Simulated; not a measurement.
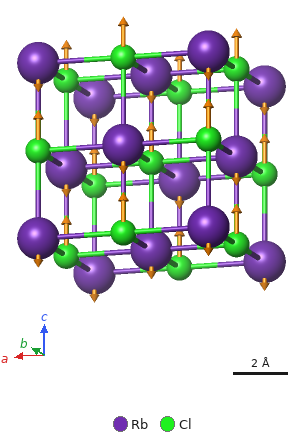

One vibrational mode of solid RbCl (a generated structure) at the zone centre. The orange arrows are the displacements of the atoms (eigenvector over the root of the mass), of arbitrary overall length and sign. A ball-and-stick model of the conventional cell (4 times the calculation's cell), seen from a free direction. Lengths and directions refer to the drawn axes.

These are results of DFT PBE, scalar-relativistic, plane waves, PAW, not measurements. Set-up: plane-wave cutoff 420 eV; k-point mesh 8 × 8 × 8; occupations fixed; no spin polarisation.

Frequencies are those without the non-analytic (LO–TO) term.

Q: Give the symmetry, activity and frequency of this mode.

A: This is the T₁u mode (triply degenerate; one member of the set is drawn) at 102 cm⁻¹, the only optical level, infrared-active by symmetry. The Cl sublattice moves against the Rb sublattice, along c; it stretches short Cl–Rb bonds (3.35 Å); the kinetic energy is shared as Cl 71 %, Rb 29 %. Its infrared intensity is 3.8 (D/Å)²/amu for the set. The value is the transverse one; the longitudinal partner lies at 161 cm⁻¹.

The PBE phonon run behind this took 11 min of wall time on one thread of Arm Neoverse N1, with a peak memory of 1.1 GiB. Launch command: `dft run input.yaml --threads 1 --pin off --max-ram 2560MiB --backend cpu --events-out ev --progress --plain --runs-dir out`. The host was shared with other jobs. The program was a development build.
